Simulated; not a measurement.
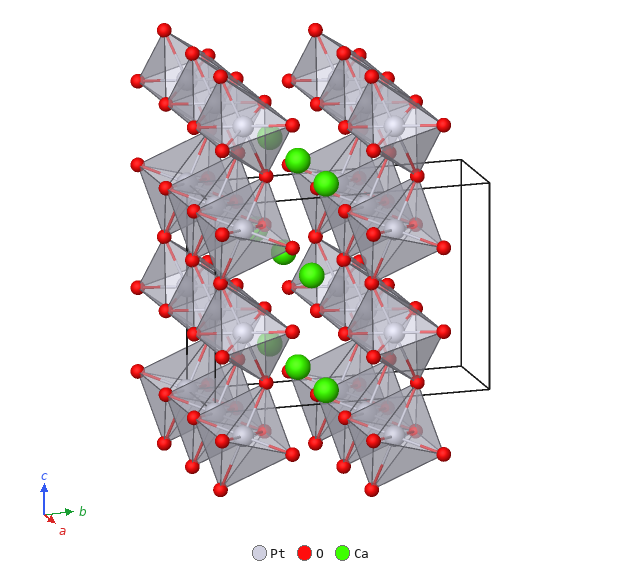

Polyhedra are drawn about Pt (bonds: O–Pt below 2.3 Å); other atoms are plain spheres.

The compound is CaPtO₃ (space group Cmcm, No. 63), taken as coordinates from a relaxation with DFT, PAW plane waves, r2scan; the starting structure was generated, so it need not be a known form of this composition.

Sharing among the drawn polyhedra:

```csv
site,polyhedron,corner-sharing neighbours,edge-sharing,face-sharing,bond (Å)
Pt,PtO6 octahedron,2,2,0,2.01–2.05
```

They form layers of corner- and edge-sharing octahedra parallel to (010). Their corner atoms also have Ca as close neighbours (those links are not drawn).

Timing: the run behind this (10 atoms in its input) took 3.5 min on 2 threads (processor not recorded). The program was a development build.
